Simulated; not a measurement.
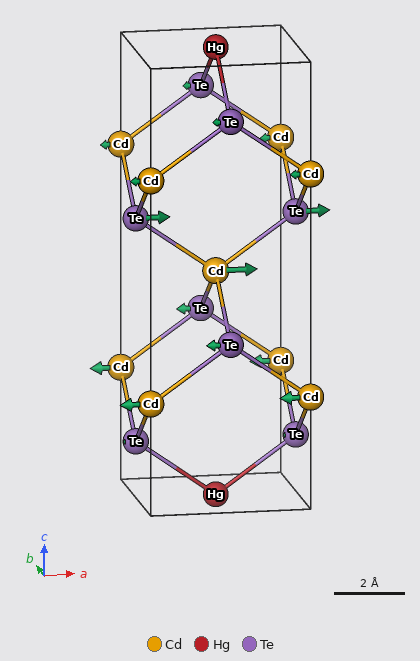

One vibrational mode of a crystal of Cd₃HgTe₄ (a generated structure) at the zone centre. The green arrows give the relative displacements of the atoms. A ball-and-stick model of the cell of the calculation, seen slightly off an axis.

Computed with DFT PBE, scalar-relativistic, plane waves, PAW. Settings: plane-wave cutoff 420 eV; k-point mesh 8 × 8 × 4; occupations gaussian; smearing width 0.01 eV; no spin polarisation.

Frequencies are those without the non-analytic (LO–TO) term.

> Give the symmetry, activity and frequency of this mode.

This is the E mode (doubly degenerate; one member of the set is drawn) at 1.02 THz, optical level 3 of 14, counted from below, infrared- and Raman-active by symmetry. The Hg atoms hardly move; all motion is along a; atoms of one kind move against one another, with no net shift of any sublattice; it mainly bends the Cd–Te, Hg–Te bonds; the kinetic energy is shared as Cd 60 %, Te 40 %.
